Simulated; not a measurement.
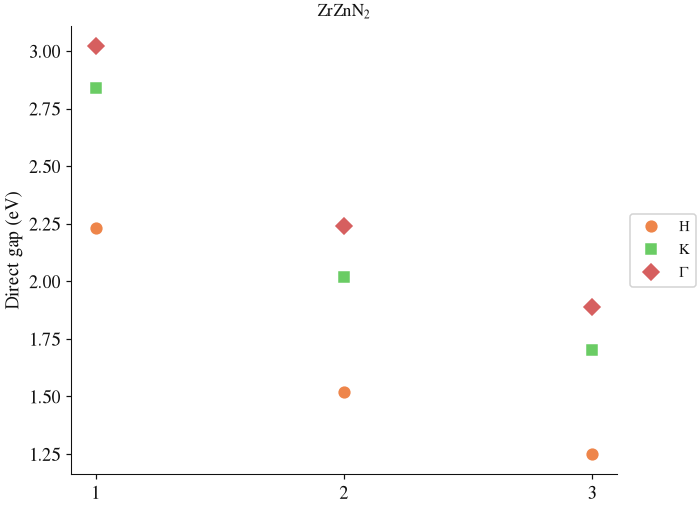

Direct gap at each named k point, by several methods on one cell of ZrZnN₂, space group P3m1 (No. 156), 4 atoms in the cell, relaxed with r2SCAN; a = 3.573 Å, c = 4.829 Å (hexagonal axes). All runs are without spin-orbit coupling and carry no moments. The names follow the standardised cell of this lattice; in reduced coordinates of the cell that was run, H is (0.333, 0.333, 0.5) and K is (0.333, 0.333, 0). The smallest gap is indirect or lies off these points.

**Which column is which method? They are HSE06, PBE and r2SCAN.**

1 is HSE06; 2 is r2SCAN; 3 is PBE.

| method | program | H (eV) | K (eV) | Γ (eV) |
| --- | --- | --- | --- | --- |
| PBE | unnamed code | 1.25 | 1.70 | 1.89 |
| r2SCAN | unnamed code | 1.52 | 2.02 | 2.24 |
| HSE06 | unnamed code | 2.23 | 2.84 | 3.02 |

**Does HSE06 open these direct gaps by one amount over PBE?**

The shifts are +0.98 eV at H, +1.14 eV at K and +1.13 eV at Γ, and at points that aren't plotted +1.10 eV (A), +1.24 eV (M) and +1.16 eV (L): over the named points that both runs hold, a spread of 0.26 eV on a mean of 1.12 eV, so one shift describes them only roughly.

Settings. PBE: built-in PAW set, 12×12×6 k mesh, 420 eV cutoff, Fermi-Dirac smearing of 0.02 eV. r2SCAN: built-in PAW set, 12×12×6 k mesh, 500 eV cutoff, fixed occupations. HSE06: built-in PAW set, 6×6×4 k mesh, 420 eV cutoff, fixed occupations.

The cell was built by a generator and needn't be a form met in nature. LDA, GGA and most meta-GGA functionals understate gaps. r2SCAN and HSE06: the PAW data sets were made with another functional. HSE06: the k mesh is thin for exact exchange. Over all k points computed the smallest gap is 1.03 eV in PBE, 1.30 eV in r2SCAN and 2.04 eV in HSE06, from the valence top at a point off the named ones to the conduction bottom at H. The names follow the standardised cell of this lattice; in reduced coordinates of the cell that was run, A is (0, 0, 0.5), M is (0.5, 0, 0) and L is (0.5, 0, 0.5).

Wall time of the runs with 4 atoms in the input: PBE single point, 7.1 s; r2SCAN single point, 15 s; HSE06 single point, 77 s. They ran on 2 threads (processor not recorded). The times give a sense of scale, and aren't a controlled comparison. The program was a development build.
